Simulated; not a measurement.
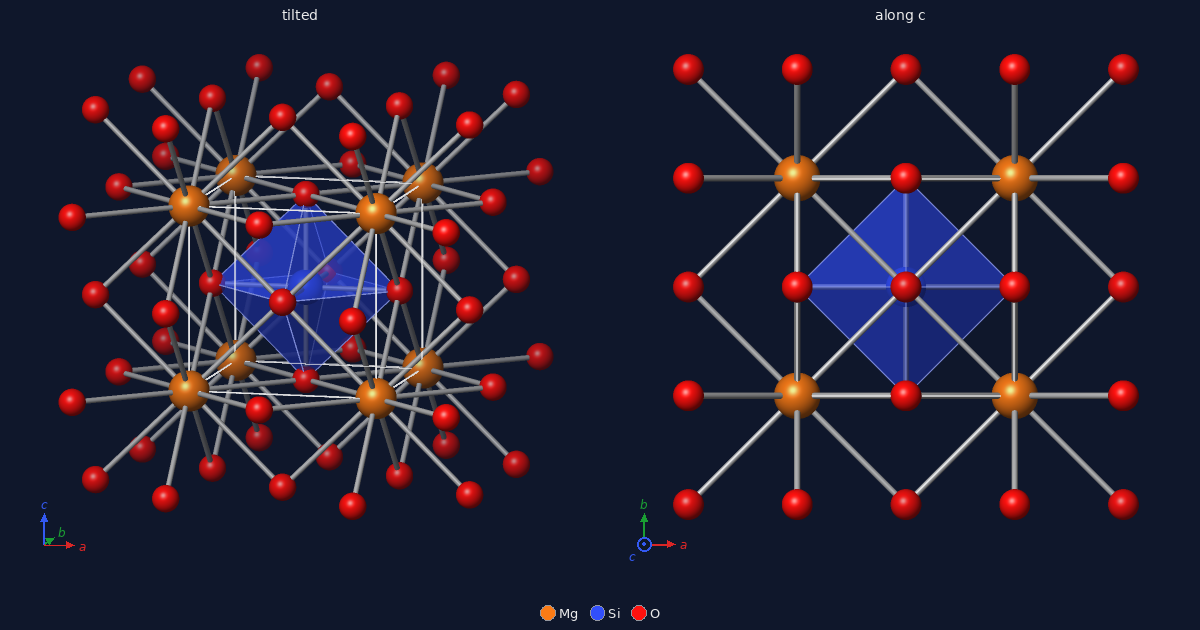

The image is a polyhedral drawing of a crystal, viewed slightly off an axis and along the c axis. The lines enclose the unit cell; boundary atoms appear with their images. Some atoms of the next cells are drawn as well.

MgSiO$_{3}$, a = 3.548 Å, b = 3.548 Å, c = 3.450 Å, α = 90.00°, β = 90.00°, γ = 90.00°. Strictly the space group is P4/mmm (No. 123, within 0.01 Å). It is a distorted form of a primitive cubic structure, space group Pm-3m (No. 221) within 0.25 Å: cubic perovskite. Origin of the cell: a structure type filled with these elements by a generator (whether the compound takes this form wasn't checked). The cell was then strained or its atoms displaced on purpose. It was run through an electronic-structure code as a DFT input.

This one geometry was computed with an electronic-structure code (DFT, plane waves, PAW) at three levels of theory: r2SCAN, HSE06 and PBE. It was relaxed with r2SCAN and then strained.

Question: Which level gives the highest pressure at this volume, and what does that say about its equilibrium volume?

Answer: Highest: PBE (3.2 GPa), which points to the largest equilibrium volume. Lowest, with the smallest volume: HSE06 (-5.2 GPa). Levels within 0.5 GPa of each other can't be told apart.

Question: How does the band gap change with the level of theory?

Answer: PBE: a gap of 2.59 eV, indirect; r2SCAN: a gap of 3.45 eV, indirect; HSE06: a gap of 4.26 eV, indirect.

Question: Collect the results in a table.

Answer:
| level | cutoff (eV) | k-mesh of the run's cell | gap (eV) | pressure (GPa) |
| --- | --- | --- | --- | --- |
| r2SCAN | 500 | 8×8×8 | 3.45 | -3.8 |
| HSE06 | 420 | 4×4×4 | 4.26 | -5.2 |
| PBE | 420 | 8×8×8 | 2.59 | 3.2 |

Gaps are taken on the k-mesh, the band path or extra points of each run.

Wall-clock times with 5 atoms in the input: PBE single point, 2.4 s; r2SCAN single point, 7.2 s; HSE06 single point, 20 s. They ran on 2 threads (processor not recorded). Launch command: `dft run input.yaml --threads 2 --pin off --max-ram 2211MiB --backend cpu --events-out ev --progress --plain --runs-dir out`. This isn't a like-for-like benchmark. The program was a development build.
